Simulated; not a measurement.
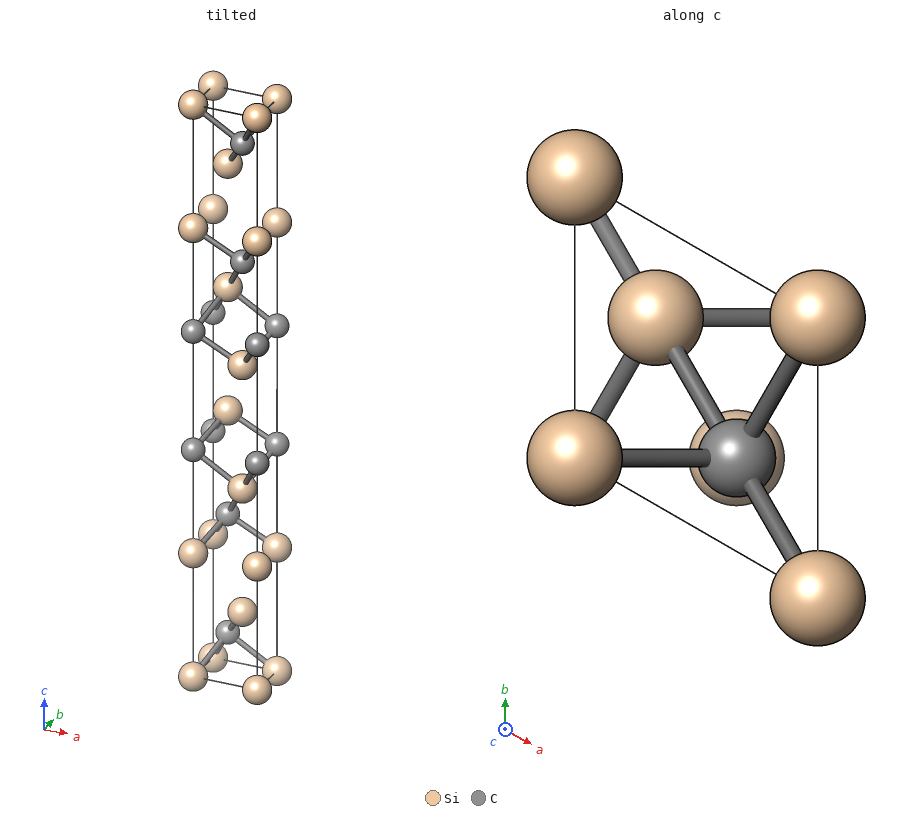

Ball-and-stick representation of a periodic structure, projected slightly off an axis and along the c axis. The conventional unit cell is outlined; an atom on or near a face, edge or corner is repeated at each equivalent position. Cell: a = 2.95 Å, b = 2.95 Å, c = 19.76 Å, α = 90.00°, β = 90.00°, γ = 120.00°.

It goes back to a structure type filled with these elements by a generator (whether the compound takes this form wasn't checked). Earlier steps of the study may have refined or changed the cell and positions. An electronic-structure calculation with the program was run on it.

Characterise what is shown.

Answer. It has the composition Si3C2. The space group is R-3m (No. 166); the lattice is rhombohedral (trigonal R). With Z = 3, the cell contains 9 Si, 6 C. Coordination numbers (contacts within bonding distance): Si 3 to 6 (mean 4.0) and C 6.

The calculation used DFT PBE, scalar-relativistic, plane waves, PAW, with cutoff 420 eV, k-points about 0.21 Å⁻¹ apart, Gaussian smearing of 0.1 eV, no spin polarisation.

Classify it as metallic or gapped, with the value.

Answer. No gap: in this calculation bands cross the Fermi level.

Predict the Bader charges.

Answer. Si +1.47 to +2.27 e; C -2.60 e.

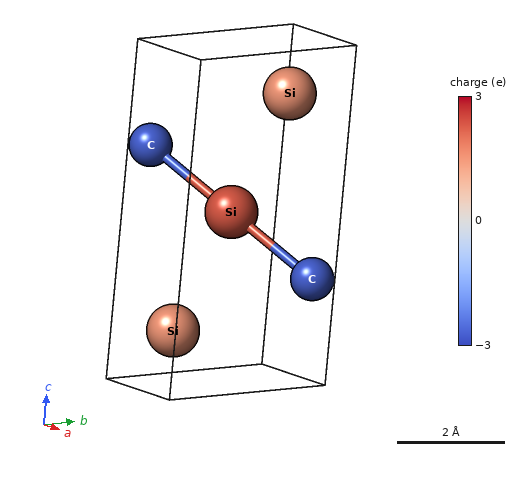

The atoms coloured by those charges. The run's cell of 5 atoms is drawn in a reduced setting, so axes and origin can differ from the first picture.

Can this geometry be taken as optimised?

Answer. Yes. All forces vanish to within 0.01 eV/Å. The pressure is 0.0 GPa, close to zero.

Timing: the PBE single point behind this (5 atoms in its input) took 82 s of wall time on one thread of Intel Xeon at 2.7 GHz, with a peak memory of 0.51 GiB. The command was `dft run input.yaml --threads 1 --pin off --max-ram 2560MiB --backend cpu --events-out ev --progress --plain --runs-dir out`. The host was shared, and the program was a development build.
